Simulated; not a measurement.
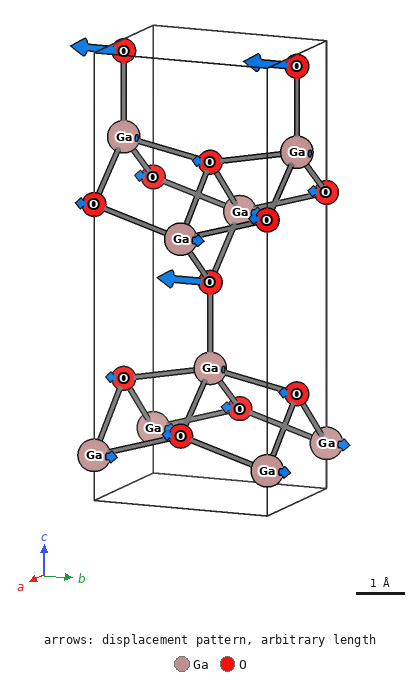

One vibrational mode of a crystal of Ga2O3 (a generated structure) at the zone centre. The blue arrows give the relative displacements of the atoms. Style: ball-and-stick. Shown: the conventional cell (2 times the calculation's cell), slightly off an axis. Lengths and directions refer to the drawn axes.

These are results of DFT PBE, scalar-relativistic, plane waves, PAW, not measurements. (plane-wave cutoff 420 eV; k-point mesh 10 × 8 × 8; occupations fixed; no spin polarisation)

Frequencies are those without the non-analytic (LO–TO) term.

### Give the symmetry, activity and frequency of this mode.

This is the B₂ mode at 236 cm⁻¹, optical level 3 of 12, counted from below, infrared- and Raman-active by symmetry. All motion is along b; it mainly bends the Ga–O bonds; the kinetic energy is shared as O 78 %, Ga 22 %. Its infrared intensity is 12 (D/Å)²/amu.

The PBE phonon run behind this took 36 min of wall time on one thread of Intel Xeon 6975P-C (Granite Rapids), with a peak memory of 2.2 GiB. The host was shared with other jobs. The program was a development build.
